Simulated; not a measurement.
Read the following structure.

```yaml
crystal:
  lattice:
    - [4.59220, 0.00000, 0.00000]
    - [0.00000, 4.59220, 0.00000]
    - [0.00000, 0.00000, 2.95740]
  atoms:
    - { symbol: Ti, position: [0.00000, 0.00000, 0.00000] }
    - { symbol: Ti, position: [0.50000, 0.50000, 0.50000] }
    - { symbol: O, position: [0.30422, 0.30422, 0.00000] }
    - { symbol: O, position: [0.19578, 0.80422, 0.50000] }
    - { symbol: O, position: [0.69578, 0.69578, 0.00000] }
    - { symbol: O, position: [0.80422, 0.19578, 0.50000] }
```

**What does this file describe?**

Chemical formula TiO₂. Space group: P4_2/mnm (No. 136). Lattice: primitive tetragonal. The prototype is rutile. It has 6 atoms to the cell (2 Ti, 4 O). Around each Ti lie six O in a distorted octahedral arrangement at 1.95 to 1.98 Å. About every O there are three Ti at 1.95 to 1.98 Å. Some metal-metal contacts may not be counted. The bonds build a three-dimensional framework.

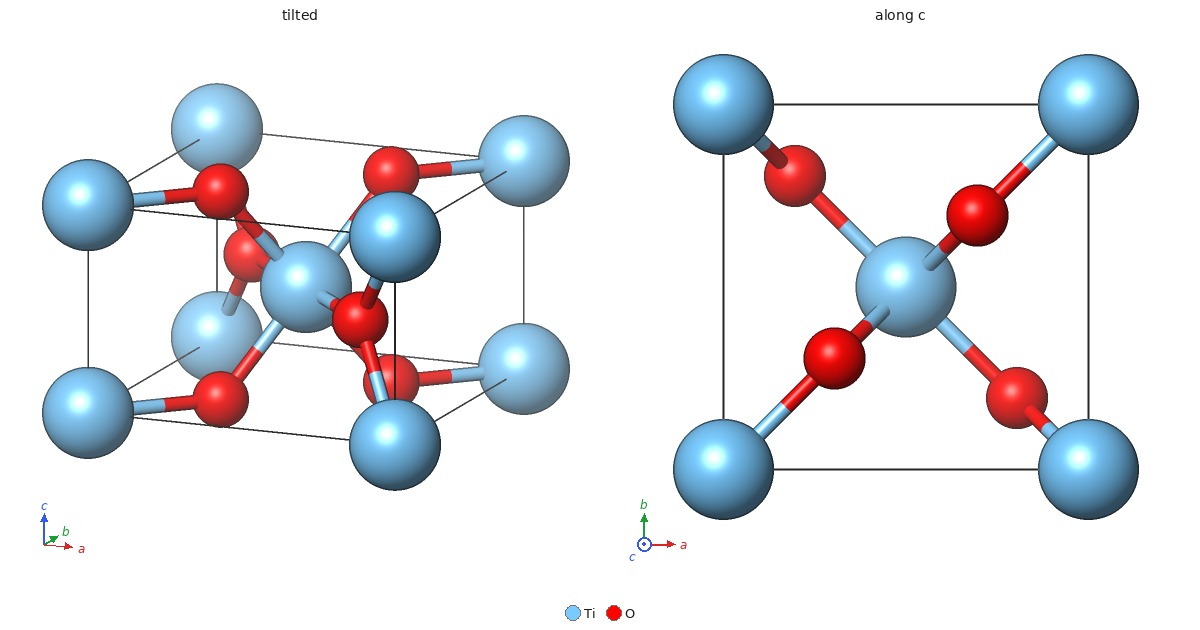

Figure: ball-and-stick view slightly off an axis and along the c axis. The conventional unit cell is drawn as a box. Colours: titanium blue, oxygen red.

Starting structure: a measured structure from the Crystallography Open Database. Earlier steps of the study may have refined or changed the cell and positions. It was run through an electronic-structure code as a DFT input.

The run behind this (6 atoms in its input) took 3.9 s of wall time on 4 threads of Intel Xeon Platinum 8488C (Sapphire Rapids), with a peak memory of 0.61 GiB. Launch command: `dft run input.yaml --threads 4 --pin off --max-ram 8192MiB --backend cpu --events-out ev --progress --plain --runs-dir out`. The host was shared, and the program was a development build.
